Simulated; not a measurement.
System: ScAlN2, space group R-3m (No. 166), 4 atoms in the cell.

```
Sc Al N
1.0
     1.51847    0.87669    4.91539
    -1.51847    0.87669    4.91539
     0.00000   -1.75337    4.91539
Sc Al N
1 1 2
Direct
  0.00000 0.00000 0.00000
  0.50000 0.50000 0.50000
  0.24331 0.24331 0.24331
  0.75669 0.75669 0.75669
```

Level of theory: DFT, HSE06, plane waves, PAW, no spin polarisation, 6×6×6 k mesh, 420 eV cutoff.

Predict the main features of the density of states.

There is a gap; over the k points computed it is 1.90 eV (indirect; the smallest direct gap is 3.88 eV). The upper group of valence states starts about 7.6 eV under the valence-band top (which lies at −1.0 eV on this axis), with a gap beneath it; it holds about 12 electrons a cell. Within the window shown, the tallest peak of the filled states lies 2.0 eV under the valence-band top, at about 4.4 states per eV and cell.

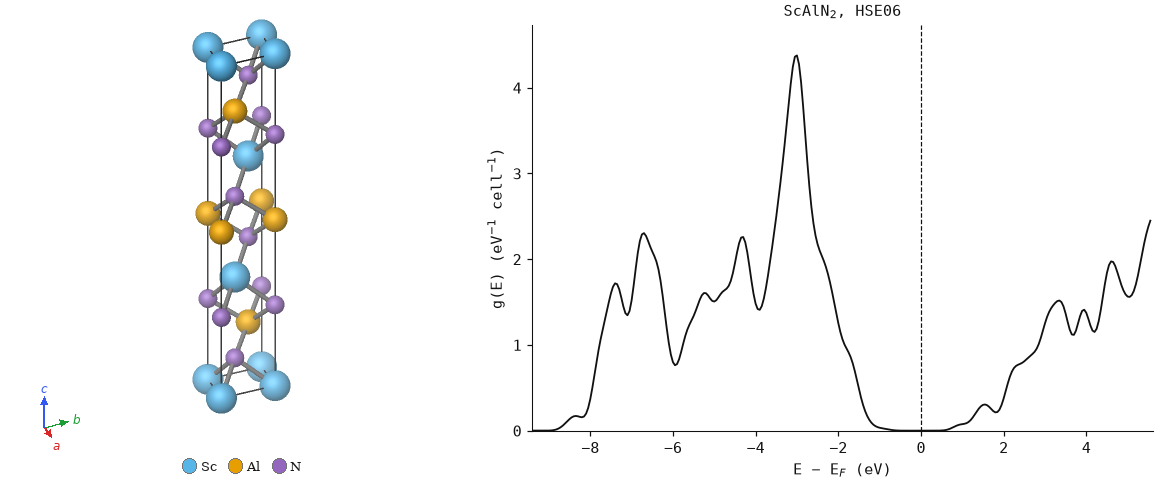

Density of states, beside the structure. Energies are counted from the Fermi level, put mid-gap where there is a gap. The curve is built from the levels of the k mesh with Gaussians 0.4 eV wide, which also blur the band edges.

Run time: the HSE06 single point behind this (4 atoms in its input) needed 88 s (wall time) on 2 threads of Arm Neoverse V2. Command: `dft run input.yaml --threads 2 --pin off --max-ram 2211MiB --backend cpu --events-out ev --progress --plain --runs-dir out`. The host was shared, so the time is rough. The program was a development build.
